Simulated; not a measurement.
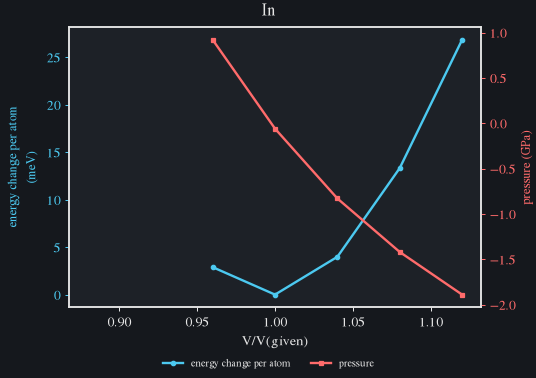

The figure shows the energy change per atom and pressure against V/V(given) for In, space group Im-3m (No. 229).

Starting cell:
```
CELL_PARAMETERS angstrom
-1.99013 1.99013 1.99013
1.99013 -1.99013 1.99013
1.99013 1.99013 -1.99013
ATOMIC_POSITIONS crystal
In 0.00000 0.00000 0.00000
```

Calculation: plane-wave DFT, scalar-relativistic PAW made under PBE with cores redone for the functional, no dispersion; the given relaxed cell is scaled uniformly, energy at zero smearing counts from the unscaled cell, pressure at the given Fermi-Dirac smearing is positive in compression. Level: BLYP, no spin polarisation.

- wave cutoff: 420 eV
- smearing width: 0.1 eV
- k mesh: 18×18×18

V(given) is 31.53 Å³/atom.

The points at V/V(given) 0.88 and 0.92 are left out of the plot. What values does the calculation give there?

| V/V(given) | energy change per atom (meV) | pressure (GPa) |
| --- | --- | --- |
| 0.88 | 37.51 | 3.80 |
| 0.92 | 14.56 | 2.18 |

Cost: 7 timed runs behind this (BLYP equation of state) took 1.9 to 2.9 s of wall time each (median 2.7 s), on 2 threads (processor not recorded). The program was a development build.
